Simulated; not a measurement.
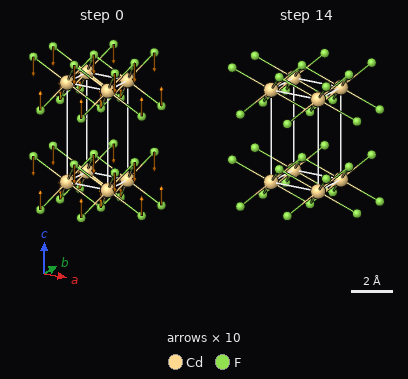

The structure of a crystal of CdF2 (built on the ZrS2-164 type type) before (left) and after (right) a relaxation, at one scale. The orange arrows give the displacements (the part carried along by the change of the cell is left out), 10 times their true length.

The picture is a ball-and-stick view of the cell of the calculation, seen slightly off an axis.

The calculation used DFT, PBEsol, plane waves, PAW.

Input file:
```yaml
crystal:
  lattice:
    - [3.02904158, 0.0, 0.0]
    - [-1.51452079, 2.62322696, 0.0]
    - [0.0, 0.0, 4.95713279]
  atoms:
    - { symbol: Cd, position: [0.0, 0.0, 0.0] }
    - { symbol: F, position: [0.66666667, 0.33333333, 0.76209003] }
    - { symbol: F, position: [0.33333333, 0.66666667, 0.23790997] }
kpoints:
  mp_grid: { grid: [9, 9, 4] }
hamiltonian:
  xc: pbesol
scf:
  occupations: { method: fermi_dirac, width: 0.03 }
relax:
  f_tol: 0.01
  cell: {}
  max_steps: 120
```

Command:
```bash
dft run input.yaml --threads 2 --pin off --max-ram 2211MiB --backend cpu --events-out ev --progress --plain --runs-dir out
```

Question: Describe what moved and what it gained.

Answer: The largest moves relative to the cell, 0.10 Å, are those of F2 and F3. F2 goes along +c. Cd stays in place. The drawn cell changes as follows: a = b 3.029 → 3.491 Å (+15.2 %), c 4.957 → 4.593 Å (−7.4 %); the volume changes by +23.0 %. Some distances before and after: Cd1–F2 2.109 → 2.245 Å. Bond angles that change, for instance: F2–Cd1–F3 88.2° → 77.9°, F2–Cd1–F2 91.8° → 102.1°, Cd1–F3–Cd1 91.8° → 102.1°. The space group stays P-3m1 (No. 164). The energy falls by 0.936 eV per cell of the calculation in 11 accepted moves (14 points after the start). Largest force component: 1.5 eV/Å at the start, 0.00021 eV/Å at the end. The pressure goes from 27.87 to 0.03 GPa. At 3 points the geometry stayed and the basis and grid were re-selected for the new cell (energy shift of 0.126 eV per cell of the calculation at most each time).

Timing: the PBEsol relaxation behind this (3 atoms in its input) took 23 s on 2 threads of Intel Xeon at 2.7 GHz, with a peak memory of 0.38 GiB. The host was shared, and the program was a development build.
